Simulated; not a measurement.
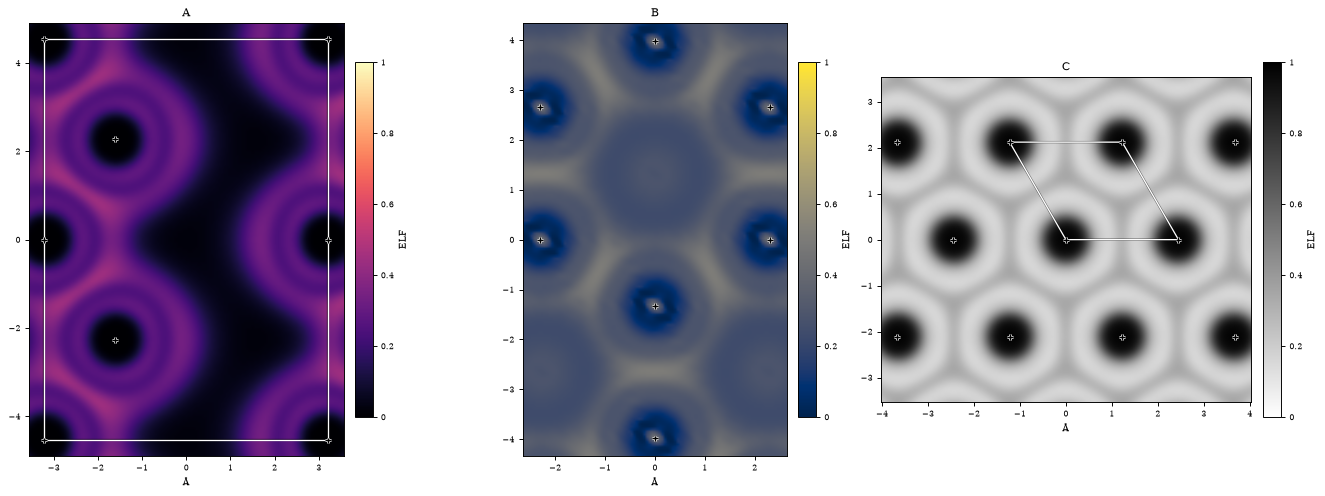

The ELF of 3 systems, each on a plane through atoms (crosses mark nuclei in the plane).

All numbers below come from DFT, r2SCAN, plane waves (500 eV) with PAW, scalar-relativistic.

System 1: Ga, the (001) plane of the conventional cell. Space group P6/mmm; set up as Ga, omega (AlB2-type); a generated structure, not necessarily the stable one; computed without spin polarisation.

```xyz
3
Lattice="4.6022 0.0000 0.0000 -2.3011 3.9856 0.0000 0.0000 0.0000 2.9950" Properties=species:S:1:pos:R:3 pbc="T T T"
Ga    0.0000    0.0000    0.0000
Ga    0.0000    2.6571    1.4975
Ga    2.3011    1.3285    1.4975
```

System 2: Co, the (001) plane of the conventional cell. Space group P6₃/mmc; set up as Co, dhcp; a generated structure, not necessarily the stable one; changed on purpose from its base cell (volume × 1.04); computed pressure about −10 GPa in this cell; computed without spin polarisation.

```yaml
crystal:
  lattice:
    - [2.44926, 0.00000, 0.00000]
    - [-1.22463, 2.12112, 0.00000]
    - [0.00000, 0.00000, 7.98126]
  atoms:
    - { symbol: Co, position: [0.00000, 0.00000, 0.00000] }
    - { symbol: Co, position: [0.00000, 0.00000, 0.50000] }
    - { symbol: Co, position: [0.33333, 0.66667, 0.25000] }
    - { symbol: Co, position: [0.66667, 0.33333, 0.75000] }
```

System 3: In, the (110) plane of the conventional cell. Space group Fd-3m; set up as In, diamond; a generated structure, not necessarily the stable one; changed on purpose from its base cell (volume × 0.92); computed pressure about 3 GPa in this cell.

```
In
1.0
     6.43094    0.00000    0.00000
     0.00000    6.43094    0.00000
     0.00000    0.00000    6.43094
In
8
Direct
  0.75000 0.25000 0.25000
  0.25000 0.75000 0.25000
  0.25000 0.25000 0.75000
  0.75000 0.75000 0.75000
  0.50000 0.00000 0.00000
  0.00000 0.50000 0.00000
  0.00000 0.00000 0.50000
  0.50000 0.50000 0.50000
```

**Which map belongs to which system?**

Panel A is system 3, In: the plane holds In. In–In (2.78 Å): the ELF is about 0.40 at the midpoint. Panel B is system 1, Ga: the plane holds Ga. Ga–Ga (2.66 Å): the ELF reaches about 0.50 near the midpoint. Panel C is system 2, Co: the plane holds Co. Co–Co (2.45 Å): the ELF is about 0.30 at the midpoint (no localised pair shows between them).

Run times: 3 timed runs behind this (inputs of 2 to 4 atoms) took 12 to 40 s of wall time each, on one thread of Intel Xeon Platinum 8259CL (Skylake/Cascade Lake). Launch command: `dft run input.yaml --threads 1 --pin off --max-ram 3584MiB --backend cpu --events-out ev --progress --plain --runs-dir out`. The hosts were shared with other jobs. The program was a development build.
